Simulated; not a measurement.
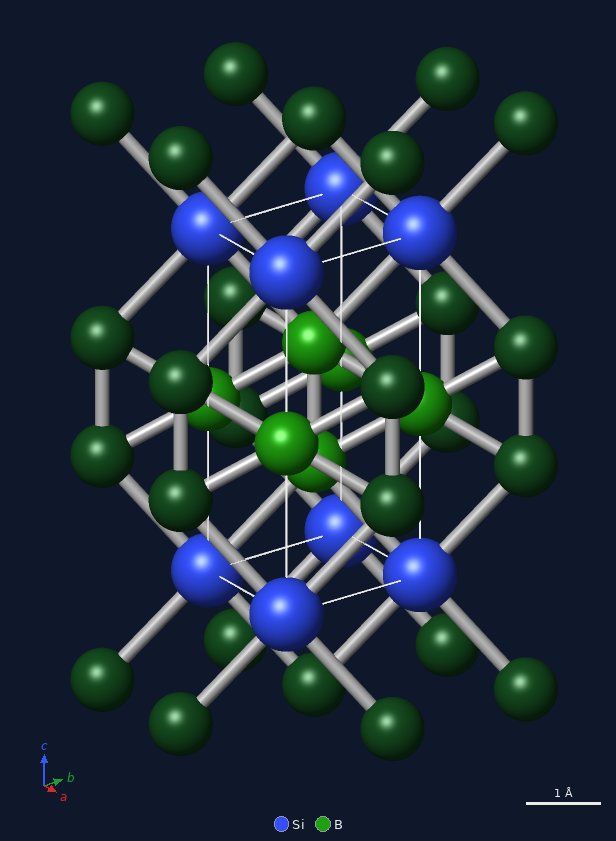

Shown here is a ball-and-stick view of the crystal, taken slightly off an axis. The parallelepiped is the simulation cell. Bonds that leave the box are completed with the atoms at their other ends, in fainter colours.

Here is the input:
```yaml
crystal:
  lattice:
    - [1.4568926257, -3.1110665628, 0.0]
    - [1.4568926257, 3.1110665628, 0.0]
    - [0.0, 0.0, 4.7529699984]
  atoms:
    - { symbol: Si, position: [0.0, 0.0, 0.0] }
    - { symbol: B, position: [0.5, 0.5, 0.6723387246] }
    - { symbol: B, position: [0.0, 0.0, 0.5] }
    - { symbol: B, position: [0.5, 0.5, 0.3276612754] }
basis:
  ecutwfc: 420
kpoints:
  mp_grid: { grid: [18, 18, 10] }
  band_path:
    path:
      - [[0.0, 0.0, 0.0], [-0.5, 0.5, 0.0], [-0.30482473, 0.69517527, 0.0]]
      - [[0.30482473, 0.30482473, 0.0], [0.0, 0.0, 0.0], [0.0, 0.0, 0.5], [0.30482473, 0.30482473, 0.5]]
      - [[-0.30482473, 0.69517527, 0.5], [-0.5, 0.5, 0.5], [-0.5, 0.5, 0.0]]
      - [[0.0, 0.0, 0.0], [0.0, 0.5, 0.0], [0.0, 0.5, 0.5], [0.0, 0.0, 0.5], [-0.5, 0.5, 0.5]]
    npoints: 14
hamiltonian:
  xc: pbe
scf:
  occupations: { method: gaussian, width: 0.1 }
  n_extra_bands: 10
output:
  forces: true
  stress: true
  eigenvalues: true
  populations: true
  dos: { projected: true, de: 0.02, nscf_kmesh: { grid: [22, 22, 12] } }
  bader: true
  write_density: true
  write_potential: true
  elf: true
  volumetric_format: npy
```
Run as:
```sh
dft run input.yaml --threads 1 --pin off --max-ram 2560MiB --backend cpu --events-out ev --progress --plain --runs-dir out
```

Computational set-up: DFT PBE, scalar-relativistic, plane waves, PAW, E_cut = 420 eV, Brillouin-zone sampling on an 18×18×10 mesh, Gaussian smearing of 0.1 eV, no spin polarisation.

### What are the atomic charges by Bader's partition?

Si +1.31 e; B -0.50 to -0.30 e.

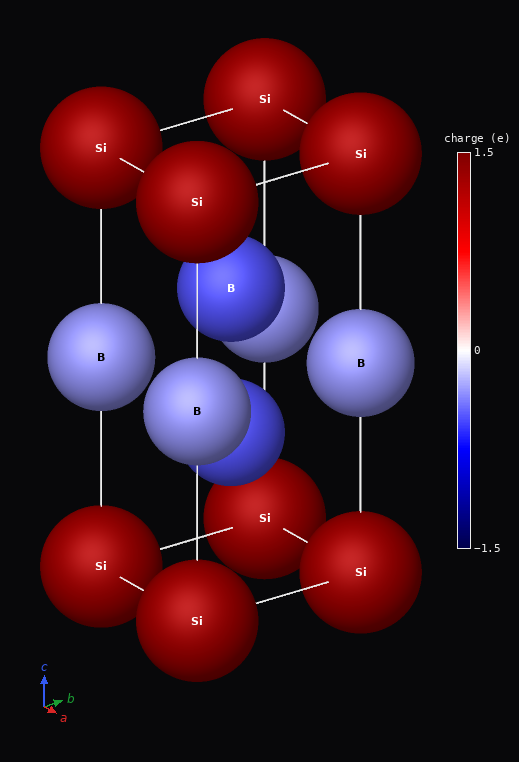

The atoms coloured by those charges.

The cell started as a structure type filled with these elements by a generator (whether the compound takes this form wasn't checked). Earlier steps of the study may have refined or changed the cell and positions. An electronic-structure calculation with the program was run on it.

Timing: the PBE single point behind this (4 atoms in its input) took 87 s of wall time on one thread of Arm Neoverse V2, with a peak memory of 0.67 GiB. The host was shared, and the program was a development build.
